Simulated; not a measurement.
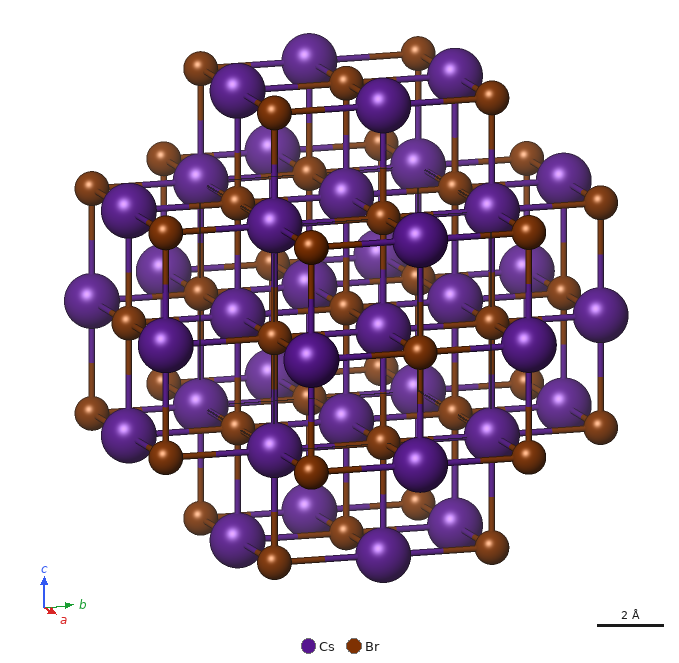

Ball-and-stick representation of a periodic structure, projected slightly off an axis. The conventional unit cell is drawn as a box. Every bond is drawn to its end, so some atoms lie outside the box.

CsBr, space group Fm-3m (No. 225), a = 7.02 Å, b = 7.02 Å, c = 7.02 Å, α = 90.00°, β = 90.00°, γ = 90.00°.

Calculation details: DFT, HSE06, plane waves, PAW; plane waves up to 420 eV, k-points about 0.39 Å⁻¹ apart, no spin polarisation.

Q: What does the calculation say: metal or gapped?

A: An insulator at this level, with a gap of 5.80 eV, indirect; the smallest direct gap is 5.82 eV.

Q: What is the pressure at this volume?

A: The computed pressure is 2.2 GPa (compressed: it would expand).

It goes back to a structure type filled with these elements by a generator (whether the compound takes this form wasn't checked). The cell was then strained or its atoms displaced on purpose. The program was used for an electronic-structure calculation on it.

The HSE06 single point behind this (2 atoms in its input) needed 21 s of wall time on 4 threads (processor not recorded). The program was a development build.
